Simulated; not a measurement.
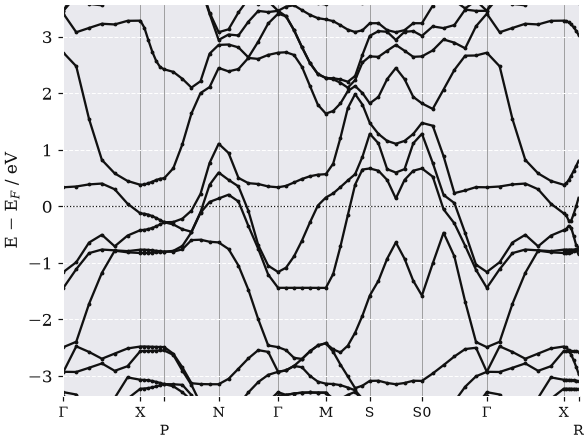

Band structure of LuSi₂Rh₂, space group I4/mmm, 5 atoms in the cell, a structure borrowed from another compound. Method: DFT with PBE, PAW plane waves, no spin polarisation, 9×9×9 k mesh, Fermi-Dirac smearing of 0.1 eV. Energies are counted from the Fermi level. The path runs straight from each named point to the next. The path has few k points, so lines between them are rough.

A metal: bands cross the Fermi level along this path. At M the nearest levels lie 1.44 eV below and 0.16 eV above the Fermi level.

The structure was built from a prototype or by substitution, so it need not be a known phase. The atoms aren't at rest in this cell (largest force 4.9 eV/Å), so the relaxed material can differ. The cell is at 57 GPa in this functional. Spin-orbit coupling is left out, which matters for Lu.

Timing: the run behind this (5 atoms in its input) needed 91 s on one thread (processor not recorded). The program was a development build.
